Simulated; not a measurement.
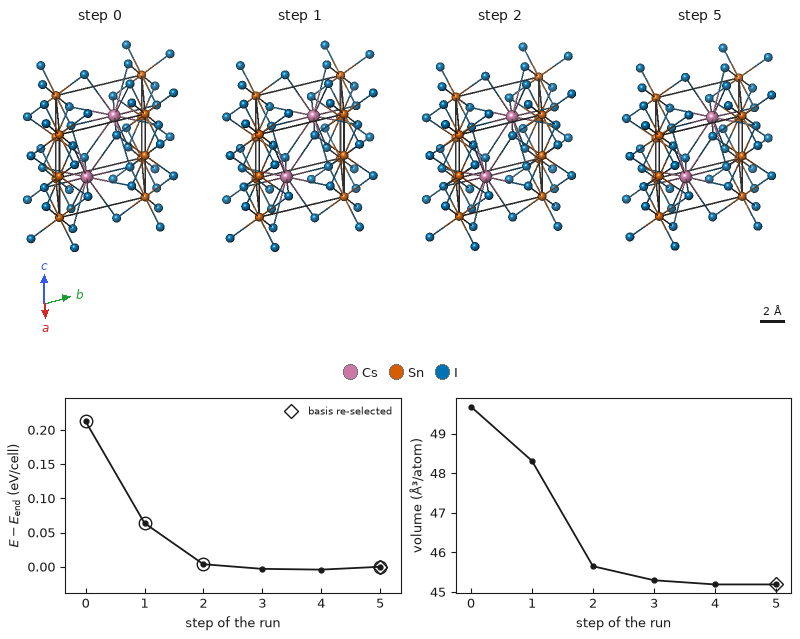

Frames of a relaxation of a crystal of CsSnI₃ (built on the KVCl3-194 type type), marked on the history of the run. Style: ball-and-stick. Shown: the cell of the calculation, from a free direction.

These are results of DFT, PBEsol, plane waves, PAW, not measurements. (plane-wave cutoff 420 eV; k-point mesh 6 × 6 × 6; occupations fermi dirac; smearing width 0.03 eV; no spin polarisation; cell and atoms relaxed; force threshold 0.01 eV/Å; at most 120 steps)

Q: Describe the path.

A: Over 4 accepted moves (5 points after the start) the energy falls by 0.212 eV per cell of the calculation. The largest force component goes from 0.38 to 0.0017 eV/Å. Pressure: 0.05 GPa at the start and −0.02 GPa at the end. The SCF was repeated once at an unchanged geometry on a basis and grid sized afresh for the cell, which shifted the energy by 4.1 meV per cell of the calculation at most. The largest moves relative to the cell, 0.17 Å, are those of I atoms. Sn and Cs stay in place. The drawn cell changes as follows: a = b 8.636 → 8.351 Å (−3.3 %), c 7.693 → 7.482 Å (−2.7 %); the volume changes by −9.0 %. Some distances before and after: Cs–I 4.615 → 4.390 Å, Cs–I 4.318 → 4.177 Å, I–Sn 3.104 → 3.141 Å. Among the angles between lasting bonds that change: Cs–I–Cs 112.9° → 116.9°, Cs–I–Sn 161.8° → 158.1°, Sn–I–Sn 76.6° → 73.1°. The space group stays P6_3/mmc (No. 194). The run took 72 s on 4 threads of Arm Neoverse V2, with other jobs on the host, peak memory 1.8 GiB. Energy changes below include the shifts from bases selected anew. From step 0 to 1: I atoms move most (0.10 Å), volume −2.8 %, energy −0.149 eV per cell of the calculation. From step 1 to 2: I atoms move most (0.08 Å), volume −5.5 %, energy −60.0 meV per cell of the calculation. From step 2 to 5: volume −1.0 %, energy −3.8 meV per cell of the calculation.
